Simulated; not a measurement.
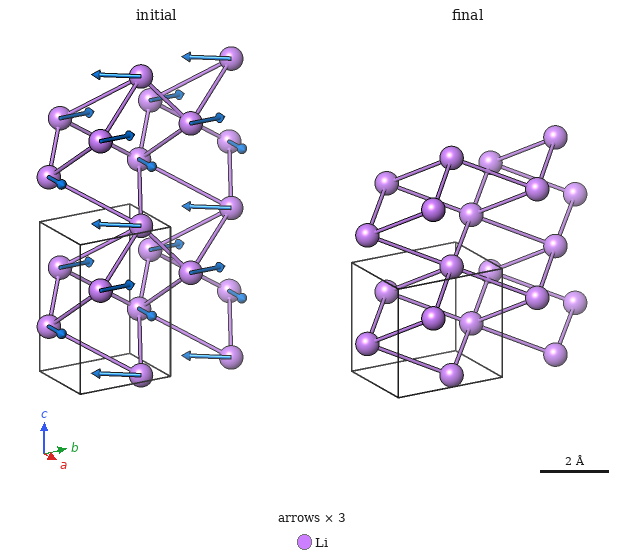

The structure of a crystal of Li (built on the trigonal selenium_152 type) (coarse preliminary run) before (left) and after (right) a relaxation, at one scale. The blue arrows give the displacements (the part carried along by the change of the cell is left out), magnified 3 times.

A ball-and-stick model of the cell of the calculation, repeated 1 × 2 × 2 with one cell outlined, seen slightly off an axis.

Case: trigonal selenium type (P3_121, No. 152).

These are results of DFT PBE, scalar-relativistic, plane waves, PAW, not measurements.

Input
```yaml
crystal:
  lattice:
    - [3.9880970947, 0.0, 0.0]
    - [-1.9940485474, 3.4537933968, 0.0]
    - [0.0, 0.0, 4.524629655]
  atoms:
    - { symbol: Li, position: [0.2254, 0.0, 0.3333333333] }
    - { symbol: Li, position: [0.0, 0.2254, 0.6666666667] }
    - { symbol: Li, position: [0.7746, 0.7746, 0.0] }
basis:
  ecutwfc: 420
kpoints:
  mp_grid: { grid: [6, 6, 4] }
hamiltonian:
  xc: pbe
scf:
  occupations: { method: gaussian, width: 0.1 }
  lower_state_search: "off"
output:
  forces: true
  stress: true
  eigenvalues: true
relax:
  adjacent_minimum: "off"
  f_tol: 0.04
  max_steps: 70
  cell: { stress_tol: 0.4 }
```

Describe what moved and what it gained.

Answer. The energy falls by 431 meV per atom in 9 accepted moves (10 points after the start). The largest force component goes from 1.6 to 0.039 eV/Å. The pressure goes from 1.68 to 0.15 GPa. The SCF was repeated once at an unchanged geometry on a basis and grid sized afresh for the cell, which shifted the energy by 0.3 meV per atom at most. The largest moves relative to the cell, 0.51 Å, are those of Li1, Li2 and Li3. Li1 goes along +a. The volume changes by −3.6 %, with a = b 3.988 → 4.592 Å (+15.1 %), c 4.525 → 3.289 Å (−27.3 %). Some distances before and after: Li1–Li2 2.168 → 2.894 Å, Li1–Li2 (another image) 3.138 → 2.857 Å. Among the angles between lasting bonds that change: Li2–Li1–Li3 103.1° → 73.5°, Li2–Li1–Li2 78.9° → 107.0°, Li2–Li1–Li3 99.0° → 73.2°. The space group, which depends on the tolerance, stays P3_121 (No. 152).

Run time: the PBE cell relaxation behind this (3 atoms in its input) took 15 s on one thread (processor not recorded). The program was a development build.
